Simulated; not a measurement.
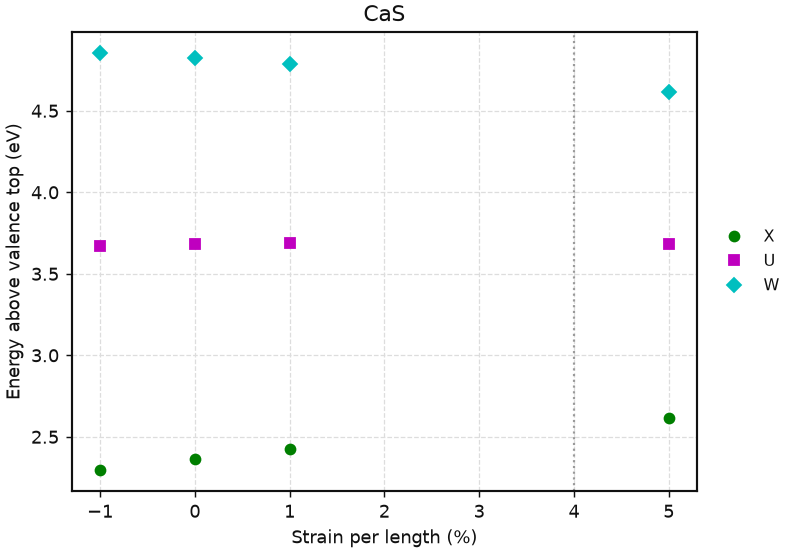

Lowest conduction level at each named k point, counted from the valence-band top at Γ. The names follow the standardised cell of this lattice; in reduced coordinates of the cell that was run, X is (0.5, 0, 0.5), U is (0.625, 0.25, 0.625) and W is (0.5, 0.25, 0.75). One run is left out (dotted line).

System: rocksalt CaS, space group Fm-3m, 2 atoms in the primitive cell, relaxed with r2SCAN; unstrained, cubic a = 5.696 Å. All lengths are scaled by the strain listed; symmetry fixes the atoms. Points keep the names and reduced coordinates of the unstrained primitive cell. Method: PBE, built-in PAW set, no spin polarisation, no spin-orbit coupling, 8×8×8 k mesh, 420 eV cutoff.

| strain | X (eV) | U (eV) | W (eV) |
| --- | --- | --- | --- |
| −1 % | 2.29 | 3.67 | 4.86 |
| 0 % | 2.36 | 3.68 | 4.82 |
| +1 % | 2.43 | 3.69 | 4.79 |
| +5 % | 2.62 | 3.68 | 4.62 |

What does the missing run, at +4 %, give?

Fits through the other points give 2.58 eV at X (a parabola), 3.68 eV at U (a straight line) and 4.66 eV at W (a straight line). The run itself gives 2.58, 3.69 and 4.66 eV, within 0.01 eV of the estimates.

Which of these conduction levels is lowest, and does that change?

The lowest is the one at X, over the whole range, so among these points the gap stays indirect.

LDA, GGA and most meta-GGA functionals understate gaps. Γ is left out: the lowest level there has a kink along the series, as when two levels cross.

Timing: 5 timed runs behind this (PBE single point; inputs of 2 atoms) took 0.84 to 2.8 s of wall time each (median 0.9 s), on 2 threads of Arm Neoverse V1 (where recorded). Launch command: `dft run input.yaml --threads 2 --pin off --max-ram 2211MiB --backend cpu --events-out ev --progress --plain --runs-dir out`. Some hosts were shared, and the program was a development build.
